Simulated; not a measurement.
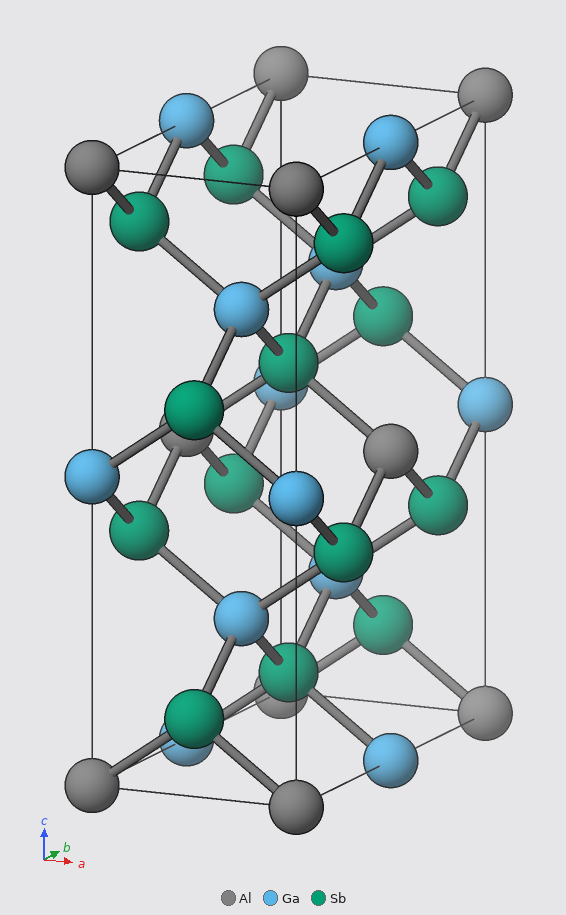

Ball-and-stick drawing of the structure, looking from a general direction. The conventional unit cell is drawn as a box.

AlGa3Sb4, space group Amm2 (No. 38), a = 4.35 Å, b = 8.69 Å, c = 12.27 Å, α = 90.00°, β = 90.00°, γ = 90.00°.

Level of theory and settings: unnamed code, difference of finished runs, DFT, r2SCAN, plane waves, PAW, a kinetic-energy cutoff of 500 eV.

### What is the electronic character?

A semiconductor at this level, with a gap of 0.56 eV.

The cell started as a structure type filled with these elements by a generator (whether the compound takes this form wasn't checked). Earlier steps of the study, as a rule a relaxation of our own, may have changed the cell and positions, so they can lie some per cent off the listed ones. It was run through an electronic-structure code as a DFT input.
